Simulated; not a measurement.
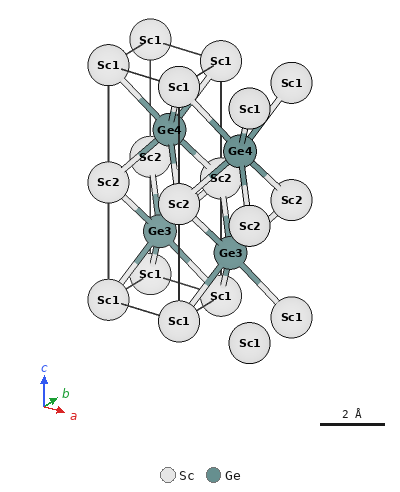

Figure 1. The structure as given in the input (ball-and-stick view of the cell of the calculation, repeated 2 × 1 × 1, seen slightly off an axis; atoms are numbered from 1 in the order of the input). Near neighbours in the crystal (not all of them lie inside the picture): Sc has 6 Ge at 2.81 Å; Ge has 6 Sc at 2.81 Å.

## Run report: ScGe, geometry relaxation

- system: ScGe (P6₃/mmc, 4 atoms in the cell)
- method: DFT PBE, scalar-relativistic, plane waves, PAW, no spin polarisation

The structure was made by swapping elements on the sites of another compound; it need not be a known phase. It belongs to a series of runs on one base structure; here: nickel arsenide type (P6_3/mmc, No. 194). Figures and captions count atoms from 1; the log counts them from 0 in places.

### Log
```
Engine: dft, x86_64-unknown-linux-gnu
Pseudopotentials: kind: paw
Pseudopotential: Sc, paw, valence charge 11, recommended cutoff 420 eV (normal), Sc.paw
Pseudopotential: Ge, paw, valence charge 14, recommended cutoff 420 eV (normal), Ge.paw
Functional definition: PBE
  parameter kappa = 0.804
  parameter beta = 0.06672455060314922
  exchange = pbe_x(kappa = kappa, mu = beta*pi^2/3)
  correlation = pbe_c(beta = beta)
Crystal: 4 atoms, lattice volume = 84.470 Å³
Basis set: ecut = 420 eV, 1603 PW (Γ), exchange–correlation on 48×48×108 points (8 copies of the dense FFT grid, shifted against one another)
Bands: 30, of which v1, the nominal top of the filled ones, is band 25 counted from 1 (24 counted from 0)
Symmetry: 24 space group operations
Space group: P63/mmc (ITA 194), of the structure as read, at distance tolerance 4.4e-5 Å
k-points: 76 of 864
Non-local potential: Sc, projectors of the file, l = 0: 3, l = 1: 2, l = 2: 3, l = 3: 1
Non-local potential: Ge, projectors of the file, l = 0: 2, l = 1: 2, l = 2: 3, l = 3: 1
PAW form: soft (Blöchl's): semilocal exchange-correlation on the pseudo side does not see the compensation charge
PAW one-centre angular grid: Sc, 590 points (default); XC on 64 Gauss nodes
PAW one-centre angular grid: Ge, 590 points (default); XC on 64 Gauss nodes
Initial density: superposition of atomic densities (neutral atoms: chi_scale 0, normalization atom), corrected by the library's trained network
Initial wavefunctions: pseudopotential atomic-orbital guess
Functional: x = pbe(κ = 0.804, μ = 0.2195149727645171), c = pbe(β = 0.06672455060314922)
SCF iter   1: F=—  HF=-12863.806854 eV  |F-HF|=—  |Δ(HF+E_count)|=         —  Δρ=2.41e-3  dr2=5.34e-3  ethr=1.77e-3  ⟨swp⟩=4.9  Hψ=8659  notcnv=0
preconditioner: auto → Kerker (q_TF=auto, 2.500 Å⁻¹)  [metal: Δε(μ)=0.009 eV  Ē_g=5.034 eV  σ=0.100 eV  W_gap=0.05  n_scr=24 (ndim 8)  ℏωp=15.1 eV  f_vac=0.000  D(μ)=3.12/eV (n_scr^D=24)]
SCF iter   2: F=—  HF=-12863.805976 eV  |F-HF|=—  |Δ(HF+E_count)|=   8.78e-4  Δρ=1.34e-3  dr2=1.59e-3  ethr=1.07e-5  ⟨swp⟩=1.5  Hψ=2994  notcnv=0
SCF iter   3: F=—  HF=-12863.805853 eV  |F-HF|=—  |Δ(HF+E_count)|=   1.23e-4  Δρ=3.47e-4  dr2=1.29e-4  ethr=3.18e-6  ⟨swp⟩=2.0  Hψ=2599  notcnv=0
SCF iter   4: F=—  HF=-12863.805848 eV  |F-HF|=—  |Δ(HF+E_count)|=   5.50e-6  Δρ=1.12e-4  dr2=6.80e-6  ethr=2.57e-7  ⟨swp⟩=2.0  Hψ=3528  notcnv=0
SCF iter   5: F=—  HF=-12863.805726 eV  |F-HF|=—  |Δ(HF+E_count)|=   1.22e-4  Δρ=4.64e-5  dr2=1.93e-6  ethr=1.36e-8  ⟨swp⟩=2.0  Hψ=3528  notcnv=0
SCF iter   6: F=—  HF=-12863.805726 eV  |F-HF|=—  |Δ(HF+E_count)|=   4.05e-8  Δρ=1.37e-5  dr2=1.78e-7  ethr=3.85e-9  ⟨swp⟩=2.0  Hψ=3533  notcnv=0
SCF iter   7: F=-12863.805726 eV  HF=-12863.805726 eV  |F-HF|=5.55e-10  |Δ(HF+E_count)|=   5.11e-8  Δρ=2.81e-6  dr2=9.02e-9  ethr=2.00e-10  ⟨swp⟩=4.9  Hψ=7338  notcnv=0
SCF 1 converged in 7 iterations: F = -12863.805726 eV  dr2 = 9.02e-9
  greatest PAW one-centre occupation: 0.998 electrons in one spin orbital (limit 2), on the Ge atom at site 3 (counted from 0), in its partial waves of l = 2
relax step   1: F+E_penalty+E_count = -12863.80572589 eV  Δ(F+E_penalty+E_count) = +0.000e0 eV  max|allowed force component| = 4.163e-17 eV/Å  Δτ_max = 0.0000 Å  P = -0.102 GPa  Ω = 84.470 Å³  (7 SCF iters, dr2 threshold 1.00e-7 eV, accepted)
Crystal: 4 atoms, lattice volume = 84.134 Å³
Basis set: ecut = 420 eV, 1615 PW (Γ), exchange–correlation on 48×48×108 points (8 copies of the dense FFT grid, shifted against one another)
Initial density: handed on by an earlier stage of this run
Initial wavefunctions: those handed on with the density
iter 1 solved again at ethr=6.60e-7 eV; its pass at ethr=3.10e-3 eV (dr2=3.30e-4 eV) is discarded
SCF iter   1: F=—  HF=-12863.806176 eV  |F-HF|=—  |Δ(HF+E_count)|=         —  Δρ=4.51e-4  dr2=3.37e-4  ethr=6.60e-7  ⟨swp⟩=2.1  Hψ=11380  notcnv=0
preconditioner: auto → Kerker (q_TF=auto, 2.502 Å⁻¹)  [metal: Δε(μ)=0.011 eV  Ē_g=5.018 eV  σ=0.100 eV  W_gap=0.06  n_scr=24 (ndim 8)  ℏωp=15.1 eV  f_vac=0.000  D(μ)=3.15/eV (n_scr^D=24)]
SCF iter   2: F=—  HF=-12863.806119 eV  |F-HF|=—  |Δ(HF+E_count)|=   5.61e-5  Δρ=2.31e-4  dr2=8.91e-5  ethr=6.60e-7  ⟨swp⟩=1.9  Hψ=2567  notcnv=0
SCF iter   3: F=—  HF=-12863.805979 eV  |F-HF|=—  |Δ(HF+E_count)|=   1.41e-4  Δρ=6.38e-5  dr2=6.10e-6  ethr=1.78e-7  ⟨swp⟩=2.0  Hψ=2741  notcnv=0
SCF iter   4: F=—  HF=-12863.805976 eV  |F-HF|=—  |Δ(HF+E_count)|=   2.37e-6  Δρ=2.27e-5  dr2=6.29e-7  ethr=1.22e-8  ⟨swp⟩=2.0  Hψ=3558  notcnv=0
SCF iter   5: F=—  HF=-12863.805976 eV  |F-HF|=—  |Δ(HF+E_count)|=   4.25e-7  Δρ=1.01e-5  dr2=1.23e-7  ethr=1.26e-9  ⟨swp⟩=2.0  Hψ=3547  notcnv=0
SCF iter   6: F=-12863.805976 eV  HF=-12863.805976 eV  |F-HF|=3.61e-9  |Δ(HF+E_count)|=   2.48e-8  Δρ=2.91e-6  dr2=9.11e-9  ethr=1.34e-10  ⟨swp⟩=4.1  Hψ=6978  notcnv=0
SCF 2 converged in 6 iterations: F = -12863.805976 eV  dr2 = 9.11e-9
relax step   2: F+E_penalty+E_count = -12863.80597603 eV  Δ(F+E_penalty+E_count) = -2.501e-4 eV  max|allowed force component| = 7.286e-17 eV/Å  Δτ_max = 0.0000 Å  P = +0.107 GPa  Ω = 84.134 Å³  energy of the carried Pulay correction = +6.241e-5 eV  (6 SCF iters, dr2 threshold 6.71e-8 eV, accepted)
Crystal: 4 atoms, lattice volume = 84.249 Å³
iter 1 solved again at ethr=1.62e-8 eV; its pass at ethr=3.10e-3 eV (dr2=8.12e-6 eV) is discarded
SCF iter   1: F=—  HF=-12863.806116 eV  |F-HF|=—  |Δ(HF+E_count)|=         —  Δρ=7.15e-5  dr2=8.78e-6  ethr=1.62e-8  ⟨swp⟩=2.0  Hψ=11192  notcnv=0
preconditioner: auto → Kerker (q_TF=auto, 2.501 Å⁻¹)  [metal: Δε(μ)=0.010 eV  Ē_g=5.021 eV  σ=0.100 eV  W_gap=0.06  n_scr=24 (ndim 8)  ℏωp=15.1 eV  f_vac=0.000  D(μ)=3.14/eV (n_scr^D=24)]
SCF iter   2: F=—  HF=-12863.805996 eV  |F-HF|=—  |Δ(HF+E_count)|=   1.20e-4  Δρ=3.63e-5  dr2=2.25e-6  ethr=1.62e-8  ⟨swp⟩=1.9  Hψ=2597  notcnv=0
SCF iter   3: F=—  HF=-12863.805995 eV  |F-HF|=—  |Δ(HF+E_count)|=   5.08e-7  Δρ=1.29e-5  dr2=2.02e-7  ethr=4.51e-9  ⟨swp⟩=2.0  Hψ=2737  notcnv=0
iter 4 did not close the SCF: its close was put off for the readings that it lacked (scf_convergence_deferred on its scf_iter line)
SCF iter   4: F=-12863.805995 eV  HF=-12863.805995 eV  |F-HF|=1.71e-8  |Δ(HF+E_count)|=   4.94e-8  Δρ=5.19e-6  dr2=3.31e-8  ethr=4.03e-10  ⟨swp⟩=2.0  Hψ=3551  notcnv=0
iter 5 did not close the SCF: its close was put off for the readings that it lacked (scf_convergence_deferred on its scf_iter line)
SCF iter   5: F=-12863.805995 eV  HF=-12863.805995 eV  |F-HF|=1.10e-9  |Δ(HF+E_count)|=   7.36e-9  Δρ=2.01e-6  dr2=5.47e-9  ethr=6.62e-11  ⟨swp⟩=2.0  Hψ=3278  notcnv=0
SCF iter   6: F=-12863.805995 eV  HF=-12863.805995 eV  |F-HF|=4.18e-11  |Δ(HF+E_count)|=  5.15e-10  Δρ=4.50e-7  dr2=2.12e-10  ethr=1.09e-11  ⟨swp⟩=1.1  Hψ=5379  notcnv=0
SCF 3 converged in 6 iterations: F = -12863.805995 eV  dr2 = 2.12e-10
relax step   3: F+E_penalty+E_count = -12863.80599523 eV  Δ(F+E_penalty+E_count) = -1.920e-5 eV  max|allowed force component| = 6.361e-17 eV/Å  Δτ_max = 0.0000 Å  P = -0.000 GPa  Ω = 84.249 Å³  energy of the carried Pulay correction = +4.246e-5 eV  (6 SCF iters, dr2 threshold 4.87e-8 eV, accepted)
Initial wavefunctions: pseudopotential atomic-orbital guess (no wavefunctions were taken with the density)
iter 1 solved again at ethr=8.98e-9 eV; its pass at ethr=3.10e-3 eV (dr2=4.49e-6 eV) is discarded
SCF iter   1: F=—  HF=-12863.805800 eV  |F-HF|=—  |Δ(HF+E_count)|=         —  Δρ=2.34e-4  dr2=9.51e-7  ethr=8.98e-9  ⟨swp⟩=3.0  Hψ=14080  notcnv=0
preconditioner: auto → Kerker (q_TF=auto, 2.501 Å⁻¹)  [metal: Δε(μ)=0.010 eV  Ē_g=5.020 eV  σ=0.100 eV  W_gap=0.06  n_scr=24 (ndim 8)  ℏωp=15.1 eV  f_vac=0.000  D(μ)=3.14/eV (n_scr^D=24)]
SCF iter   2: F=—  HF=-12863.805885 eV  |F-HF|=—  |Δ(HF+E_count)|=   8.45e-5  Δρ=1.19e-4  dr2=2.45e-7  ethr=1.90e-9  ⟨swp⟩=1.0  Hψ=2280  notcnv=0
SCF iter   3: F=—  HF=-12863.805953 eV  |F-HF|=—  |Δ(HF+E_count)|=   6.89e-5  Δρ=1.20e-6  dr2=3.67e-10  ethr=4.89e-10  ⟨swp⟩=1.0  Hψ=2283  notcnv=0
SCF iter   4: F=—  HF=-12863.805953 eV  |F-HF|=—  |Δ(HF+E_count)|=  8.59e-10  Δρ=3.55e-7  dr2=8.13e-11  ethr=1.00e-12  ⟨swp⟩=2.0  Hψ=3691  notcnv=0
iter 5 did not close the SCF: its close was put off for the readings that it lacked (scf_convergence_deferred on its scf_iter line)
SCF iter   5: F=-12863.805953 eV  HF=-12863.805953 eV  |F-HF|=5.46e-12  |Δ(HF+E_count)|=  3.09e-11  Δρ=1.51e-7  dr2=2.17e-11  ethr=1.00e-12  ⟨swp⟩=1.0  Hψ=2280  notcnv=0
iter 6 did not close the SCF: its close was put off for the readings that it lacked (scf_convergence_deferred on its scf_iter line)
SCF iter   6: F=-12863.805953 eV  HF=-12863.805953 eV  |F-HF|=5.46e-12  |Δ(HF+E_count)|=  1.82e-12  Δρ=3.54e-8  dr2=1.06e-12  ethr=1.00e-12  ⟨swp⟩=1.0  Hψ=2280  notcnv=0
iter 7 did not close the SCF: its close was put off for the readings that it lacked (scf_convergence_deferred on its scf_iter line)
SCF iter   7: F=-12863.805953 eV  HF=-12863.805953 eV  |F-HF|=1.82e-12  |Δ(HF+E_count)|=  1.82e-12  Δρ=1.37e-8  dr2=1.45e-13  ethr=1.00e-12  ⟨swp⟩=1.0  Hψ=2280  notcnv=0
iter 8 did not close the SCF: its close was put off for the readings that it lacked (scf_convergence_deferred on its scf_iter line)
SCF iter   8: F=-12863.805953 eV  HF=-12863.805953 eV  |F-HF|=3.64e-12  |Δ(HF+E_count)|=  1.82e-12  Δρ=2.92e-9  dr2=9.16e-15  ethr=1.00e-12  ⟨swp⟩=1.0  Hψ=2280  notcnv=0
SCF iter   9: F=-12863.805953 eV  HF=-12863.805953 eV  |F-HF|=0.00e0  |Δ(HF+E_count)|=    0.00e0  Δρ=5.18e-10  dr2=3.62e-16  ethr=1.00e-12  ⟨swp⟩=1.0  Hψ=4864  notcnv=0
SCF 4 converged in 9 iterations: F = -12863.805953 eV  dr2 = 3.62e-16
relax step   4: F+E_penalty+E_count = -12863.80595344 eV  Δ(F+E_penalty+E_count) = +4.179e-5 eV  max|allowed force component| = 5.782e-17 eV/Å  Δτ_max = 0.0000 Å  P = -0.000 GPa  Ω = 84.249 Å³  stress off target by 5.60e-4 GPa  SCF on the basis re-selected at this cell (its energy is not comparable with the rows above)  (9 SCF iters)
```

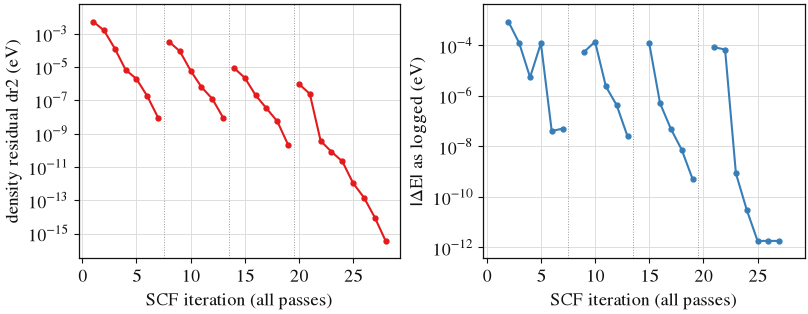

Figure 2. Convergence of the self-consistent field: density residual dr2 and size of the energy change against the SCF iteration. The dotted lines part the SCF passes of the relaxation: geometry steps, rejected trials and re-solves on a re-selected basis. The passes take 7, 6, 6 and 9 iterations.

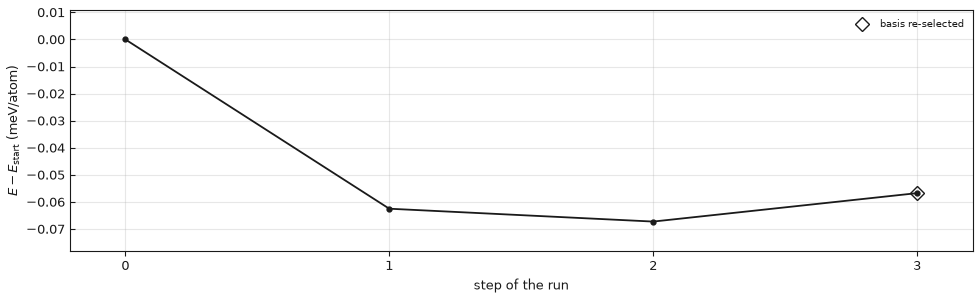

Figure 3. Progress of the relaxation, step by step (the first geometry is step 0 here and step 1 in the log). The atoms keep their places relative to the cell (all moves are under 0.005 Å). Cell: a = b 3.579 → 3.571 Å (−0.3 %), c 7.613 → 7.631 Å (+0.2 %). Volume −0.3 %. The space group stays P6_3/mmc (No. 194). Over 2 geometry steps the energy falls by 0.1 meV per atom. All forces vanish by symmetry, so only the cell relaxes. The pressure goes from −0.10 to 0.00 GPa. A last SCF at the same geometry on a re-selected plane-wave basis shifts the energy by +0.0 meV per atom. (Atoms are counted from 1 in the order of the input.)

```
basis re-selected at this cell: Δ(F+E_penalty+E_count) = +4.179e-5 eV, ΔP = +0.000 GPa vs the last step (what re-selecting the basis moved, of the pressure what is left beyond the Pulay correction that the steps carried, after the strain that the cell walked since its last selection, with what the two solves' SCF thresholds leave and, on support functions, any second-order correction that the steps lacked; it is no measure of the basis error at this ecutwfc). This SCF's stress stands 5.60e-4 GPa from its target on what of the cell is left free (relax.cell.stress_tol is 5.00e-2 GPa) and its largest allowed force component is 5.78e-17 eV/Å (relax.f_tol is 1.00e-2 eV/Å): within both
SCF converged after 9 iterations
Free energy (F): -12863.805953 eV
Harris-Foulkes:  -12863.805953 eV  (|F-HF|=0.00e0)
Internal energy: -12863.790260 eV  (E = F + TS)
E sigma→0 (E₀):  -12863.798107 eV
Entropy (-TS):   -0.015693 eV (-3.923 meV/atom)
Fermi energy:    10.049595 eV
--- Per-component energies (eV) ---
  E_band       = -557.166997
  E_kinetic    = 745.753722
  E_local      = -6174.144605  (includes V_loc(G=0)·N_el)
  E_nonlocal   = 998.825569
  E_hartree    = 2557.505570
  E_xc         = -361.401306
  E_vxc        = -389.607774  (∫ρ·V_xc dr)
  E_paw        = -5947.792729  (= ΣΔE_a)
  E_vpaw       = -853.005703  (= ΣTr[D̂ρ^β])
  E_aug_tail   = 0.000656  (compensation charges beyond the density's cutoff)
  E_ewald      = -4682.537135
  E_smearing   = -0.015693  (= −TS)
  E_closure    = -0.000000  (closes the sum)
  Σ components = -12863.805953   (vs F -12863.805953, Δ=0.00e0)
--- Forces (eV/Å), atoms counted from 1 ---
  atom   1  Sc     0.00000000    -0.00000000    -0.00000000
  atom   2  Sc     0.00000000     0.00000000     0.00000000
  atom   3  Ge    -0.00000000     0.00000000     0.00000000
  atom   4  Ge     0.00000000    -0.00000000    -0.00000000
  max |Σ_I F_I| component: 9.25e-18 eV/Å
--- Stress (GPa, compression-positive) ---
       -0.000560      -0.000000       0.000000
       -0.000000      -0.000560      -0.000000
        0.000000      -0.000000      -0.000151
  P = ⅓ Tr σ = -0.0004 GPa (-0.004 kbar)
--- Band table (eV; the first three rows and the last of 76) ---
  k-point 0: bands = ["-39.4193", "-39.4162", "-18.0390", "-18.0256", "-18.0256", "-18.0222", "-18.0222", "-17.9773", "-13.7564", "-13.7564", "-13.7524", "-13.7524", "-13.7011", "-13.7011", "-13.6938", "-13.6938", "-13.6700", "-13.6672", "0.1808", "1.4564", "5.4837", "9.6741", "10.3178", "10.3178", "10.4145", "11.4924", "11.4924", "11.9168", "11.9168", "12.6223"]
  k-point 1: bands = ["-39.4191", "-39.4164", "-18.0349", "-18.0254", "-18.0254", "-18.0224", "-18.0224", "-17.9815", "-13.7561", "-13.7561", "-13.7527", "-13.7527", "-13.7006", "-13.7006", "-13.6942", "-13.6942", "-13.6698", "-13.6674", "0.2438", "1.3320", "5.7160", "9.0767", "10.3749", "10.3749", "10.8386", "11.3790", "11.3790", "11.9486", "11.9486", "12.5080"]
  k-point 2: bands = ["-39.4186", "-39.4170", "-18.0248", "-18.0248", "-18.0237", "-18.0231", "-18.0231", "-17.9928", "-13.7554", "-13.7554", "-13.7534", "-13.7534", "-13.6992", "-13.6992", "-13.6956", "-13.6956", "-13.6693", "-13.6679", "0.4262", "1.0376", "6.3293", "8.1326", "10.5411", "10.5411", "11.1062", "11.1062", "11.3564", "12.0405", "12.0405", "12.2100"]
  k-point 75: bands = ["-39.4030", "-39.4030", "-18.1205", "-18.1205", "-18.1152", "-18.1152", "-17.9852", "-17.9852", "-13.7457", "-13.7457", "-13.7444", "-13.7444", "-13.7001", "-13.7001", "-13.6978", "-13.6978", "-13.6562", "-13.6562", "2.9526", "2.9526", "7.4321", "7.4321", "7.8622", "7.8622", "8.6301", "8.6301", "11.0299", "11.0299", "13.1736", "13.1736"]
--- Relaxed structure (3 steps of the walk, 3 accepted, 1 SCFs on fresh bases) ---
  F+E_penalty+E_count = -12863.80595344 eV   max|allowed force component| = 5.782e-17 eV/Å   (the final SCF, on the basis selected at the relaxed cell)
  cell:  # Å, volume = 84.2489 Å³
    - [3.5705048170534406, -2.879497422005511e-11, 5.44958422662888e-32]
    - [-1.785252408501783, 3.092147875917387, -6.013726542004522e-21]
    - [-3.20223592105965e-33, -1.4768035492872825e-20, 7.630878629802315]
  atoms:
    - { symbol: Sc, position: [-1.18911904944644e-35, 5.047913469048328e-35, 1.0541398676433636e-36] }
    - { symbol: Sc, position: [-3.009265538105056e-35, 3.197344634236622e-35, 0.5000000000000001] }
    - { symbol: Ge, position: [0.33333333333333337, 0.6666666666666669, 0.25000000000000006] }
    - { symbol: Ge, position: [0.6666666666666667, 0.33333333333333337, 0.7500000000000001] }
```

### Trajectory as extended XYZ (Å, eV, eV/Å), 4 frames, from step=1 to step=4
```
4
Lattice="3.5795 0.0000 0.0000 -1.7897 3.0999 0.0000 0.0000 0.0000 7.6126" Properties=species:S:1:pos:R:3:forces:R:3 step=1 energy=-12863.80573 pressure_GPa=-0.10
Sc    0.0000    0.0000    0.0000    0.0000   0.0000   0.0000
Sc    0.0000    0.0000    3.8063    0.0000   0.0000   0.0000
Ge    0.0000    2.0666    1.9031    0.0000   0.0000   0.0000
Ge    1.7897    1.0333    5.7094    0.0000   0.0000   0.0000
4
Lattice="3.5690 0.0000 0.0000 -1.7845 3.0909 0.0000 0.0000 0.0000 7.6268" Properties=species:S:1:pos:R:3:forces:R:3 step=2 energy=-12863.80598 pressure_GPa=0.11
Sc    0.0000    0.0000    0.0000    0.0000   0.0000   0.0000
Sc    0.0000    0.0000    3.8134    0.0000   0.0000   0.0000
Ge    0.0000    2.0606    1.9067    0.0000   0.0000   0.0000
Ge    1.7845    1.0303    5.7201    0.0000   0.0000   0.0000
4
Lattice="3.5705 0.0000 0.0000 -1.7853 3.0921 0.0000 0.0000 0.0000 7.6309" Properties=species:S:1:pos:R:3:forces:R:3 step=3 energy=-12863.80600 pressure_GPa=-0.00
Sc    0.0000    0.0000    0.0000    0.0000   0.0000   0.0000
Sc    0.0000    0.0000    3.8154    0.0000   0.0000   0.0000
Ge    0.0000    2.0614    1.9077    0.0000   0.0000   0.0000
Ge    1.7853    1.0307    5.7232    0.0000   0.0000   0.0000
4
Lattice="3.5705 0.0000 0.0000 -1.7853 3.0921 0.0000 0.0000 0.0000 7.6309" Properties=species:S:1:pos:R:3:forces:R:3 step=4 energy=-12863.80595 pressure_GPa=-0.00
Sc    0.0000    0.0000    0.0000    0.0000   0.0000   0.0000
Sc    0.0000    0.0000    3.8154    0.0000   0.0000   0.0000
Ge    0.0000    2.0614    1.9077    0.0000   0.0000   0.0000
Ge    1.7853    1.0307    5.7232    0.0000   0.0000   0.0000
```

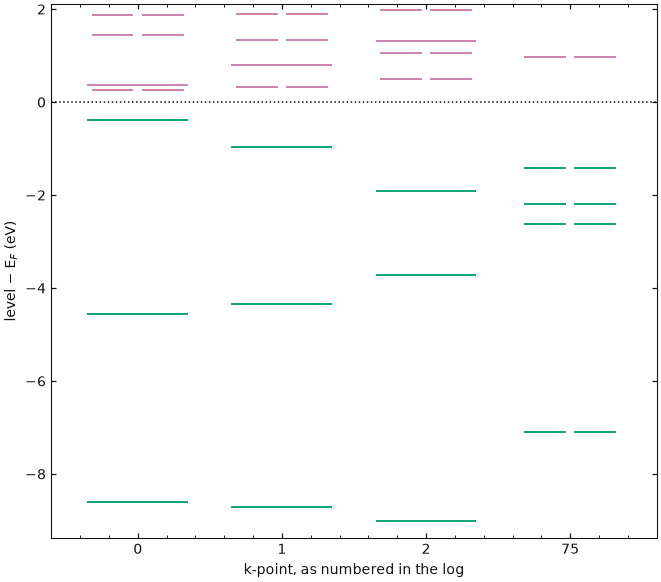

Figure 4. Kohn–Sham levels near the Fermi level (dotted) at the few k-points that the log prints; levels within 0.02 eV of each other stand side by side. The system is metallic on the full mesh.

This output came from the following input.

### The input
```yaml
crystal:
  lattice:
    - [3.5794913885, 0.0, 0.0]
    - [-1.7897456942, 3.099930475, 0.0]
    - [0.0, 0.0, 7.6125648483]
  atoms:
    - { symbol: Sc, position: [0.0, 0.0, 0.0] }
    - { symbol: Sc, position: [0.0, 0.0, 0.5] }
    - { symbol: Ge, position: [0.3333333333, 0.6666666667, 0.25] }
    - { symbol: Ge, position: [0.6666666667, 0.3333333333, 0.75] }
basis:
  ecutwfc: 420
kpoints:
  mp_grid: { grid: [12, 12, 6] }
hamiltonian:
  xc: pbe
scf:
  occupations: { method: gaussian, width: 0.1 }
output:
  forces: true
  stress: true
  eigenvalues: true
relax:
  adjacent_minimum: "off"
  f_tol: 0.01
  max_steps: 80
  cell: { stress_tol: 0.05 }
```

Launch command:
```bash
dft run input.yaml --threads 1 --pin off --max-ram 2560MiB --backend cpu --events-out ev --progress --plain --runs-dir out
```

### Key numbers

| quantity | value |
| --- | --- |
| outcome | converged |
| space group (tolerance 0.01 Å) | P6₃/mmc (194) |
| electrons treated | 50 |
| free energy | −12863.8060 eV |
| Fermi energy | 10.050 eV |
| gap on the k-point mesh | none (metallic) |
| pressure | 0.00 GPa |
| final volume | 84.25 Å³ |
| largest force (length of the vector) at the end | under 0.001 eV/Å |
| final cell | a = 3.571 Å, b = 3.571 Å, c = 7.631 Å, α = 90.00°, β = 90.00°, γ = 120.00° |
| hardware | 1 thread of Intel Xeon (Granite Rapids), 192 GiB of memory available, shared host |
| wall time | 20 s |
| peak memory | 0.52 GiB |
